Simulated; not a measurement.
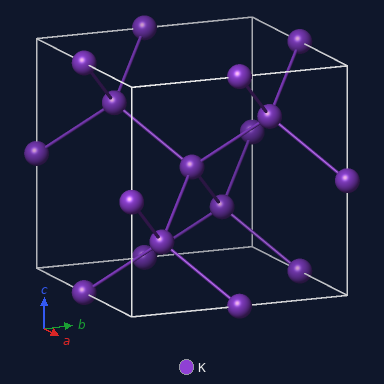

System: K, space group Fd-3m (No. 227). The picture shows the conventional cell.

Starting cell:
```xyz
2
Lattice="0.0000 4.5834 4.5834 4.5834 0.0000 4.5834 4.5834 4.5834 0.0000" Properties=species:S:1:pos:R:3 pbc="T T T"
K     1.1458    1.1458    1.1458
K     8.0209    8.0209    8.0209
```

Input of one of the runs behind the figure:
```
crystal:
  lattice:
    - [0.0, 4.5214524029, 4.5214524029]
    - [4.5214524029, 0.0, 4.5214524029]
    - [4.5214524029, 4.5214524029, 0.0]
  atoms:
    - { symbol: K, position: [0.125, 0.125, 0.125] }
    - { symbol: K, position: [0.875, 0.875, 0.875] }
hamiltonian:
  xc: lda
  pseudopotentials:
    kind: paw
    paw:
      K: "pseudopotentials/K.paw"
basis:
  ecutwfc: 420
  fft_grid_basis: typed
kpoints:
  mp_grid: { grid: [7, 7, 7], shift: [0, 0, 0] }
magnetization:
  spin_polarized: false
scf:
  occupations: { method: fermi_dirac, width: 0.1 }
  lower_state_search: "off"
output:
  stress: true
```

Calculation: plane-wave DFT, scalar-relativistic PAW made under PBE with cores redone for the functional, no dispersion; the given relaxed cell is scaled uniformly, energy at zero smearing counts from the unscaled cell, pressure at the given Fermi-Dirac smearing is positive in compression. Level: LDA, no spin polarisation.

| setting | value |
| --- | --- |
| wave cutoff | 420 eV |
| smearing width | 0.1 eV |
| k mesh | 7×7×7 |

V(given) is 96.29 Å³/atom.

Describe the result: the energy change per atom against V/V(given). The V/V(given) takes the values 0.88, 0.92, 0.96, 1.00, 1.04, 1.08, 1.12.

A third-order Birch–Murnaghan fit gives V0 = 95.93 Å³/atom, B0 = 1.51 GPa and B′ = 3.1. The energy change per atom is 7.23 meV at V/V(given) 0.88 and 5.91 meV at 1.12; the lowest computed point is at V/V(given) 1.00 (0.00 meV).

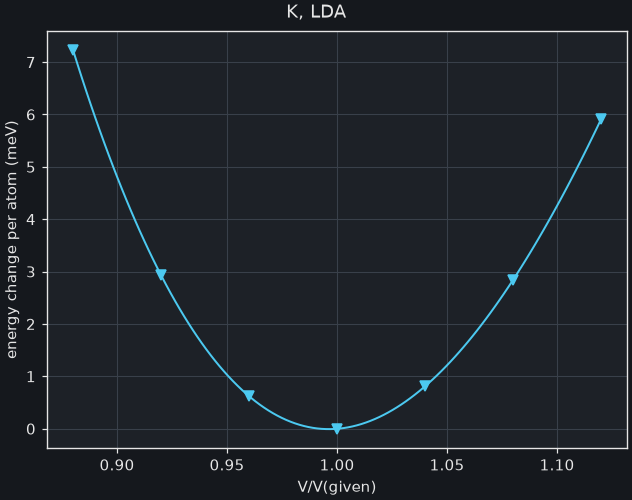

Time and hardware: 7 timed runs behind this (inputs of 2 atoms) took 1.4 to 2.9 s of wall time each (median 1.8 s), on 2 threads (processor not recorded). The program was a development build.
